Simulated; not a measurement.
B48N48H: several calculations on one system

## 1. Relaxation

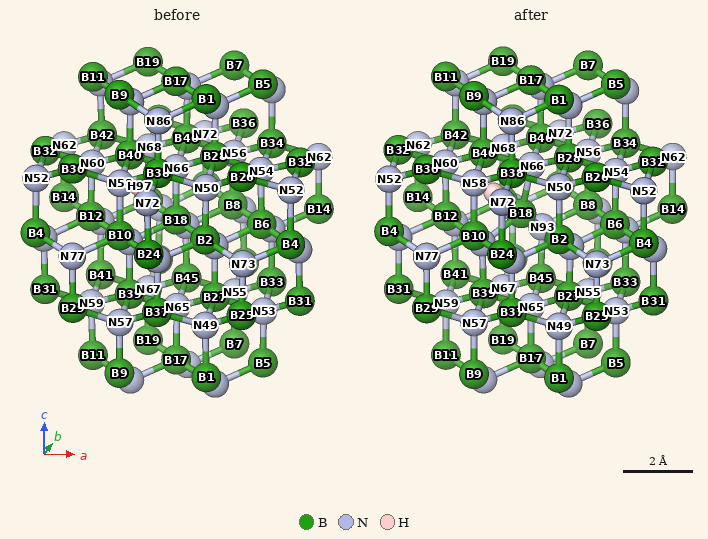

The structure of a defect cell of composition B₄₈N₄₈H (cell charge −1) before (left) and after (right) a relaxation, at one scale.

A ball-and-stick model of the atoms within 5.0 Å of the atom that moves most (axes of the cell of the calculation (origin shifted)), seen slightly off an axis.

Level of theory: DFT, PBEsol, PAW, plane waves. Set-up: plane-wave cutoff 420 eV; k-point mesh 1 × 1 × 1; mesh shifted by (0.25, 0.25, 0.25); no spin polarisation; atoms relaxed in a fixed cell; force threshold 0.03 eV/Å; at most 80 steps.

Describe what moved and what it gained.

Answer. After 11 geometry steps the energy has fallen by 3.639 eV per cell of the calculation. Largest force component: 3 eV/Å at the start, 0.018 eV/Å at the end. The atom that moves furthest is a B atom (0.37 Å along [−2 1 1]). By element the largest moves are B 0.37 Å, H 0.21 Å, N 0.12 Å. The cell stays as it was. Some distances before and after: B–H 1.645 → 1.175 Å, B–N 1.605 → 2.040 Å, B–B 2.553 → 2.219 Å, B–B 2.517 → 2.211 Å. New near contacts form: B–H (1.64 → 1.17 Å). Bond angles that change, for instance: B–N–B 110.0° → 90.2°, B–N–B 108.6° → 90.7°, B–N–B 111.1° → 122.5°. The run took 37 s on 8 threads of Intel(R) Xeon(R) 6975P-C, peak memory 1.3 GiB.

Limits of the set-up: the periodic images lie only 7.6 Å apart, so the values are limited by the cell's size; the cell is charged, on a uniform background, and energies carry no finite-size correction.

## 2. Relaxation

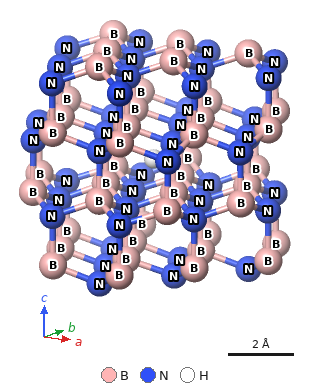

A defect cell of composition B$_{48}$N$_{48}$H, before the relaxation. Style: ball-and-stick. Shown: the atoms within 5.0 Å of the atom that moves most (axes of the cell of the calculation (origin shifted)), from a free direction.

Theory: DFT, PBEsol, PAW, plane waves.

Settings: plane-wave cutoff 420 eV; k-point mesh 1 × 1 × 1; mesh shifted by (0.25, 0.25, 0.25); collinear spin; atoms relaxed in a fixed cell; force threshold 0.03 eV/Å; at most 80 steps.

```
CELL_PARAMETERS angstrom
7.62299 0.00000 0.00000
0.00000 8.80227 0.00000
0.00000 0.00000 8.40658
ATOMIC_POSITIONS crystal
B 0.00502 0.16651 0.00394
B 0.99973 0.16894 0.49775
B 0.33368 0.16292 0.00483
B 0.33468 0.16618 0.49582
B 0.17071 0.41632 0.00212
B 0.16568 0.41607 0.49947
B 0.00189 0.66653 0.00100
B 0.99544 0.66663 0.50028
B 0.66409 0.16614 0.00518
B 0.66641 0.16325 0.50033
B 0.50413 0.41405 0.00141
B 0.49490 0.41615 0.49994
B 0.33085 0.66649 0.99842
B 0.33314 0.66828 0.49853
B 0.16400 0.91853 0.00056
B 0.16863 0.91584 0.49966
B 0.82960 0.41852 0.99790
B 0.82976 0.42007 0.49999
B 0.66225 0.66817 0.99941
B 0.66365 0.66723 0.50061
B 0.49526 0.92010 0.99669
B 0.49919 0.91700 0.50253
B 0.82995 0.91626 0.99856
B 0.83505 0.91801 0.50033
B 0.16164 0.08566 0.25344
B 0.16429 0.08517 0.75064
B 0.00042 0.33517 0.25097
B 0.00130 0.33354 0.75605
B 0.49979 0.08597 0.25183
B 0.49903 0.08451 0.75246
B 0.33355 0.33762 0.24983
B 0.33475 0.33744 0.74770
B 0.16676 0.58433 0.25095
B 0.16734 0.58466 0.74812
B 0.00205 0.83722 0.25038
B 0.99981 0.83743 0.75099
B 0.82983 0.08518 0.25073
B 0.83411 0.08395 0.75045
B 0.66695 0.33034 0.24887
B 0.66643 0.33349 0.74850
B 0.49631 0.58127 0.24929
B 0.50125 0.58476 0.75112
B 0.33805 0.83376 0.24890
B 0.33064 0.83423 0.74903
B 0.83305 0.58391 0.25113
B 0.83321 0.58098 0.75245
B 0.66493 0.83134 0.24876
B 0.66716 0.83368 0.75075
N 0.00105 0.16447 0.19076
N 0.00298 0.17081 0.68447
N 0.33527 0.16494 0.18441
N 0.33697 0.16739 0.69037
N 0.17282 0.41824 0.18677
N 0.16189 0.41755 0.69140
N 0.00327 0.66477 0.18719
N 0.99964 0.66565 0.68471
N 0.66485 0.16762 0.18639
N 0.66722 0.16525 0.68700
N 0.49563 0.41857 0.18734
N 0.49976 0.41542 0.68993
N 0.32972 0.66751 0.18750
N 0.33262 0.66729 0.68677
N 0.16576 0.91521 0.18712
N 0.16134 0.91586 0.68728
N 0.83243 0.41885 0.18848
N 0.82893 0.41785 0.68717
N 0.66446 0.66476 0.18391
N 0.66516 0.66937 0.69254
N 0.49718 0.92437 0.19257
N 0.50185 0.91495 0.68582
N 0.83520 0.91681 0.18906
N 0.82870 0.91916 0.68527
N 0.16735 0.08471 0.43914
N 0.16145 0.08548 0.93830
N 0.00065 0.33282 0.43597
N 0.00188 0.33532 0.93828
N 0.49764 0.08460 0.43798
N 0.49799 0.08096 0.94014
N 0.32929 0.33403 0.43461
N 0.33513 0.33258 0.93605
N 0.16804 0.58079 0.44150
N 0.16793 0.58490 0.94132
N 0.99690 0.83340 0.44097
N 0.99914 0.83202 0.93652
N 0.83305 0.08240 0.44110
N 0.83693 0.07927 0.93996
N 0.66525 0.33342 0.43639
N 0.66859 0.33784 0.93804
N 0.49740 0.58233 0.44027
N 0.49344 0.58064 0.93852
N 0.33547 0.83568 0.43381
N 0.33111 0.82881 0.93750
N 0.83103 0.58132 0.44038
N 0.83640 0.58385 0.93999
N 0.67356 0.83236 0.43504
N 0.66463 0.83208 0.93615
H 0.66550 0.49980 0.59546
```

### What does the optimiser find from here?

Over 3 geometry steps the energy falls by 2.108 eV per cell of the calculation. Largest force component: 2.2 eV/Å at the start, 0.012 eV/Å at the end. H97 moves most: 0.18 Å along −c. Largest moves by element: H 0.18 Å, N 0.08 Å, B 0.06 Å. The lattice vectors keep their values. Some distances before and after: B18–N93 1.505 → 1.577 Å, B22–N95 1.626 → 1.557 Å, B28–N66 1.616 → 1.552 Å, B9–N86 1.619 → 1.558 Å. Bond angles that change, for instance: N54–B32–N60 113.4° → 108.8°, B12–N89–B20 111.0° → 106.7°, N52–B32–N80 106.3° → 110.3°.

The end point in the same view:

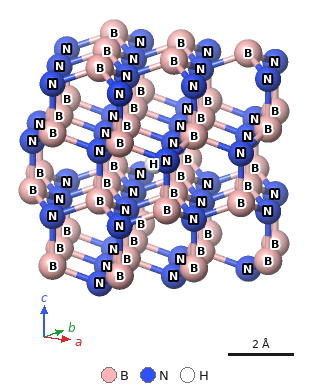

Limits of the set-up: the periodic images lie only 7.6 Å apart, so the values are limited by the cell's size.

## 3. Defect

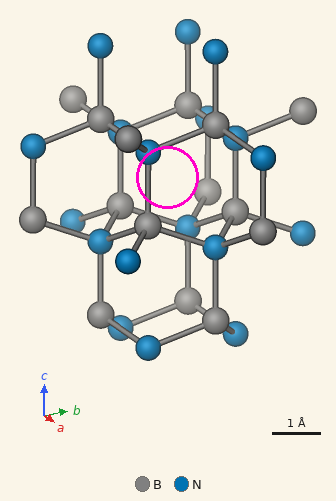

Perfect BN. Style: ball-and-stick. Shown: the atoms within 3.8 Å of one point, slightly off an axis.

Computed with DFT, PBEsol, PAW, plane waves. Settings: plane-wave cutoff 420 eV; k-point mesh 1 × 1 × 1; mesh shifted by (0.25, 0.25, 0.25); no spin polarisation. Fermi-Dirac smearing of 0.01 eV. A uniform background neutralises the charged cell. The axes drawn are those of the host's conventional cell.

An extra hydrogen atom is put between the host's atoms (an interstitial) at the ringed place, in charge state −1. The supercell has 96 sites, and the atoms are relaxed at the host's cell.

**Predict the relaxed surroundings of the defect.**

The H atom starts at a place that has, in the undisturbed host, about 6 N at 1.66 to 1.97 Å, 6 B at 1.66 to 1.98 Å around it and ends with 1 B at 1.17 Å. Of the host's atoms, a boron atom moves furthest from its site, by 0.40 Å. The H atom itself moves about 0.21 Å from where it was put, the exact value depending on how a shift of the host is counted.

The relaxed defect, seen from the same direction:

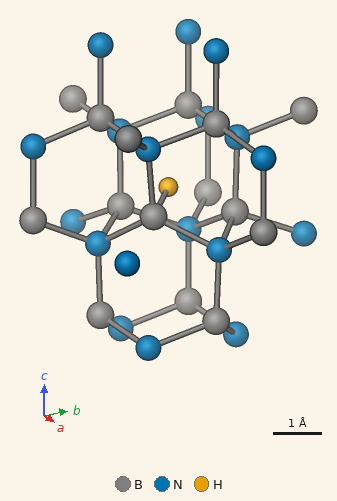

Limits of the set-up: the periodic images lie only 7.6 Å apart, so the values are limited by the cell's size; the cell is charged, on a uniform background, and energies carry no finite-size correction.

## 4. Defect

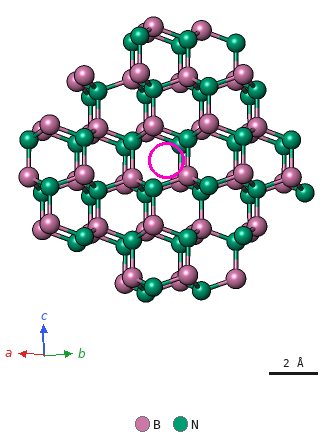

Perfect BN. Style: ball-and-stick. Shown: the atoms within 6.0 Å of one point, in a slice 5.0 Å thick across the line of sight, from a free direction.

Computed with DFT, PBEsol, PAW, plane waves. Set-up: plane-wave cutoff 420 eV; k-point mesh 1 × 1 × 1; mesh shifted by (0.25, 0.25, 0.25); collinear spin. Fermi-Dirac smearing of 0.01 eV. The axes drawn are those of the host's conventional cell.

An extra hydrogen atom is put between the host's atoms (an interstitial) at the ringed place, in charge state 0. The supercell has 96 sites, and the atoms are relaxed at the host's cell.

Predict the relaxed surroundings of the defect.

Answer. The H atom starts at a place that has, in the undisturbed host, about 6 N at 1.66 to 1.97 Å, 6 B at 1.66 to 1.98 Å around it and ends with 3 B at 1.59 Å, 6 N at 1.77 to 1.90 Å. Of the host's atoms, a nitrogen atom moves furthest from its site, by 0.04 Å. The H atom itself moves about 0.18 Å from where it was put, the exact value depending on how a shift of the host is counted. The cell's net moment is 1.00 μB.

The relaxed defect, seen from the same direction:

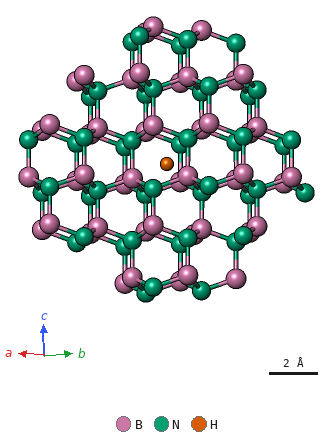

Limits of the set-up: the periodic images lie only 7.6 Å apart, so the values are limited by the cell's size.
